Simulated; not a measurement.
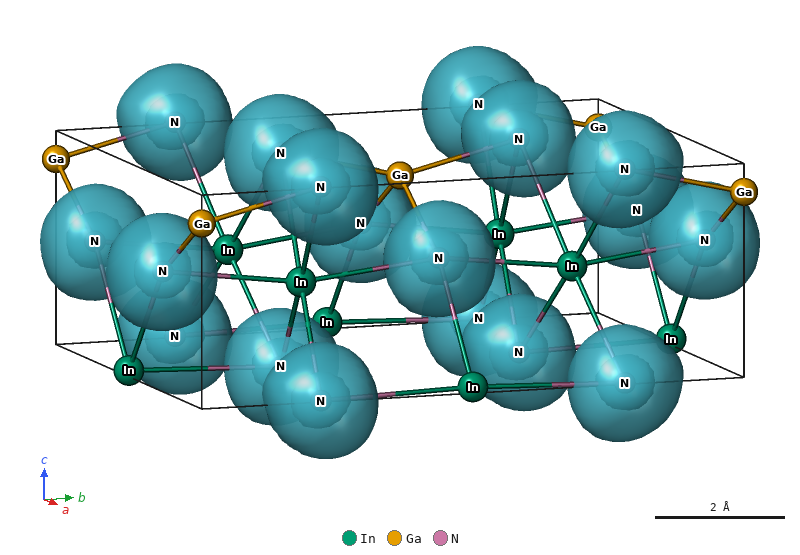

Figure. In3GaN4. Isosurface of the ELF at 0.7 (cyan), seen slightly off an axis. Only the valence region is drawn (cores and ρ < 0.01 e/Å³ removed). Sticks mark near contacts.

Space group Cmm2; a structure generated by program, which may or may not match a known phase.

Method: DFT PBE, scalar-relativistic, plane waves, PAW.

Core electrons are frozen (PAW), and the valence fields are smoothed inside the atomic spheres.

```xyz
16
Lattice="6.6686 0.0000 0.0000 0.0000 -9.0012 0.0000 0.0000 0.0000 -3.3810" Properties=species:S:1:pos:R:3 pbc="T T T"
In    0.0000   -4.5006   -0.0991
In    3.3343    0.0000   -0.0991
In    1.6672   -6.7509   -1.6299
In    5.0015   -2.2503   -1.6299
In    1.6672   -2.2503   -1.6299
In    5.0015   -6.7509   -1.6299
Ga    0.0000    0.0000   -2.9327
Ga    3.3343   -4.5006   -2.9327
N     0.0000   -1.9773   -0.0237
N     3.3343   -6.4779   -0.0237
N     1.5515   -4.5006   -1.9023
N     4.8858    0.0000   -1.9023
N     1.7829    0.0000   -1.9023
N     5.1172   -4.5006   -1.9023
N     0.0000   -7.0239   -0.0237
N     3.3343   -2.5233   -0.0237
```

**What do the ELF domains correspond to?**

The ELF exceeds this value in eight regions wrapped around N (the valence shell of each), counted in one cell of 16 atoms. Any copies at cell faces, edges or corners count once. Profiles from the grid: Ga–N (2.03 Å): the ELF peaks at about 0.85 in the valence shell of N, 0.7 Å from its nucleus, and is about 0.45 at the midpoint. In–N (2.21 Å): the ELF peaks at about 0.85 in the valence shell of N, 0.7 Å from its nucleus, and is about 0.25 at the midpoint (no localised pair shows between them).

**Which way does charge flow, and how much by Bader's partition?**

Electrons move from In and Ga towards N. Bader charges: In +1.52, Ga +1.50 and N −1.51 e.

The PBE single point behind this (8 atoms in its input) took 3.2 min of wall time on one thread of Intel Xeon 6975P-C (Granite Rapids), with a peak memory of 1 GiB. Launch command: `dft run input.yaml --threads 1 --pin off --max-ram 2560MiB --backend cpu --events-out ev --progress --plain --runs-dir out`. The host was shared with other jobs. The program was a development build.
